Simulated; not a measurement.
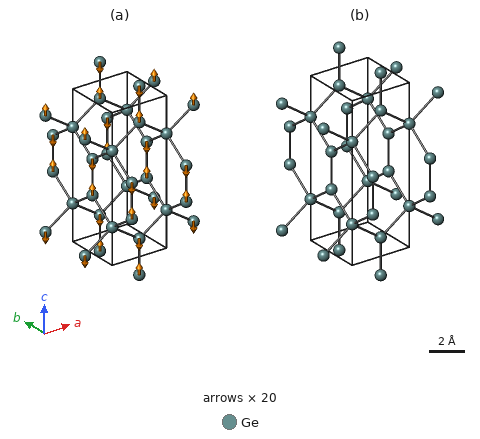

The structure of a crystal of Ge (a generated structure, set up in P4_2/mmc) (coarse preliminary run) before (left) and after (right) a relaxation, at one scale. The orange arrows give the displacements (the part carried along by the change of the cell is left out), 20 times their true length.

A ball-and-stick model of the cell of the calculation, seen from a free direction.

The calculation used DFT PBE, scalar-relativistic, plane waves, PAW.

Input
```yaml
crystal:
  lattice:
    - [3.83752291, 0.0, 0.0]
    - [0.0, 3.83752291, 0.0]
    - [0.0, 0.0, 9.70979651]
  atoms:
    - { symbol: Ge, position: [0.0, 0.5, 0.38135694] }
    - { symbol: Ge, position: [0.5, 0.0, 0.11864306] }
    - { symbol: Ge, position: [0.0, 0.5, 0.61864306] }
    - { symbol: Ge, position: [0.5, 0.0, 0.88135694] }
    - { symbol: Ge, position: [0.0, 0.0, 0.75] }
    - { symbol: Ge, position: [0.0, 0.0, 0.25] }
basis:
  ecutwfc: 420
kpoints:
  mp_grid: { grid: [4, 4, 2] }
hamiltonian:
  xc: pbe
scf:
  occupations: { method: gaussian, width: 0.1 }
  lower_state_search: "off"
output:
  forces: true
  stress: true
  eigenvalues: true
relax:
  adjacent_minimum: "off"
  f_tol: 0.04
  max_steps: 70
  cell: { stress_tol: 0.4 }
```

Launched with:
```bash
dft run input.yaml --threads 1 --pin off --max-ram 2048MiB --backend cpu --events-out ev --progress --plain --runs-dir out
```

Summarise the run.

Answer. The largest moves relative to the cell, 0.040 Å, are those of Ge1, Ge2, Ge3 and Ge4. Ge2 goes along −c. Cell: a = b 3.838 → 4.040 Å (+5.3 %), c 9.710 → 10.469 Å (+7.8 %). Volume +19.5 %. Some distances before and after: Ge1–Ge6 2.304 → 2.466 Å, Ge1–Ge3 2.304 → 2.404 Å. Among the angles between lasting bonds that change: Ge6–Ge1–Ge6 112.8° → 110.0°. The space group stays P4_2/mmc (No. 131). After 3 accepted moves (5 points after the start) the energy has fallen by 1.016 eV per cell of the calculation. Largest force component: 0.85 eV/Å at the start, 0.0024 eV/Å at the end. The pressure goes from 12.22 to 0.14 GPa. The line search rejected the trial step at point 3 of the run, counted from 0. The SCF was repeated once at an unchanged geometry on a basis and grid sized afresh for the cell, which shifted the energy by 12.3 meV per cell of the calculation at most.

Limits of the set-up: the k-point mesh may be coarse for a cell with partly filled bands.

The PBE cell relaxation behind this (6 atoms in its input) took 38 s on one thread of Intel Xeon Platinum 8259CL (Skylake/Cascade Lake), with a peak memory of 0.49 GiB. The host was shared, and the program was a development build.
